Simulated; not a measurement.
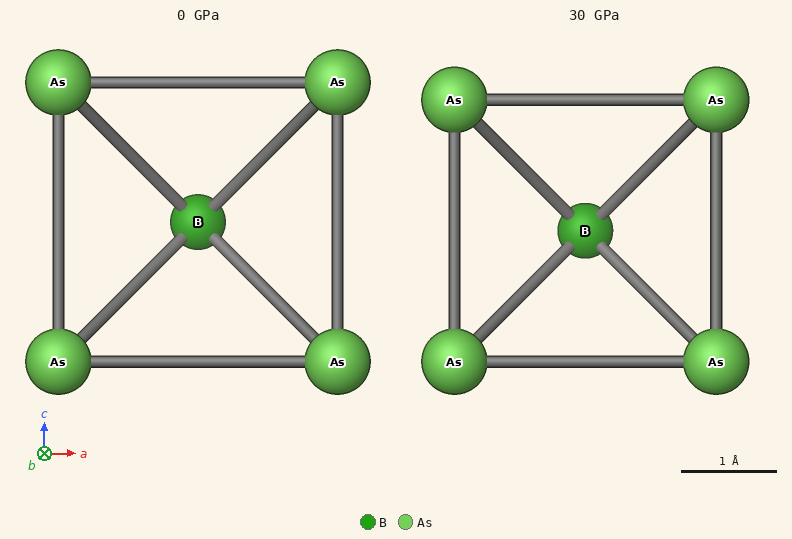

A crystal of BAs (a generated structure, set up in Pm-3m), relaxed (cell and atoms) at several target pressures. The picture shows the first and the last member. The picture is a ball-and-stick view of the cell of the calculation, seen along the b axis.

Computed with an electronic-structure code: PBE, built-in PAW. (plane-wave cutoff 420 eV; k-point mesh 9 × 9 × 9; occupations fermi-dirac; smearing width 0.05 eV; no spin polarisation; cell and atoms relaxed; force threshold 0.01 eV/Å)

```json
{"pressure (GPa)": "0", "volume (Å³/atom)": "12.680", "a (Å)": "2.938"}
{"pressure (GPa)": "2", "volume (Å³/atom)": "12.434", "a (Å)": "2.919"}
{"pressure (GPa)": "5", "volume (Å³/atom)": "12.117", "a (Å)": "2.894"}
{"pressure (GPa)": "10", "volume (Å³/atom)": "11.675", "a (Å)": "2.858"}
{"pressure (GPa)": "20", "volume (Å³/atom)": "?", "a (Å)": "?"}
{"pressure (GPa)": "30", "volume (Å³/atom)": "10.459", "a (Å)": "2.755"}
```

**Fill in the missing row.**

Murnaghan's form V = V₀(1 + B′P/B₀)^(−1/B′), with V₀ = 12.680 Å³ from the row at zero pressure, fits the other rows with B₀ = 100 GPa and B′ = 4.28 (largest miss 0.008 Å³). At 20 GPa it gives 12.680 × (1 + 4.28 × 20/100)^(−1/4.28) = 10.974 Å³ per atom. The calculation gives 10.979 Å³/atom (a = 2.800 Å). The estimate is 0.005 Å³/atom too low. From the first member to the last: As–As 2.938 → 2.755 Å, As–B 2.544 → 2.386 Å.

The whole series:

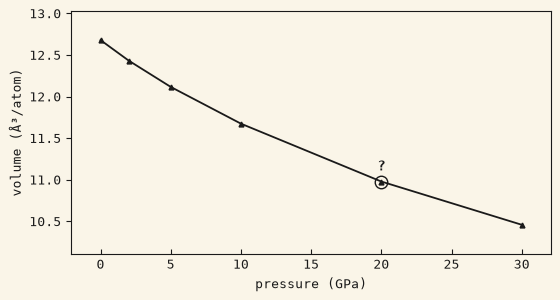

Whether another phase lies lower wasn't checked.

Time and hardware: 6 timed runs behind this (PBE cell relaxation; inputs of 2 atoms) took 1.7 to 3.7 s of wall time each (median 3.1 s), on 2 threads of Arm Neoverse V2. Launch command: `dft run input.yaml --threads 2 --pin off --max-ram 5632MiB --backend cpu --events-out ev --progress --plain --runs-dir out`. The hosts were shared, and the program was a development build.
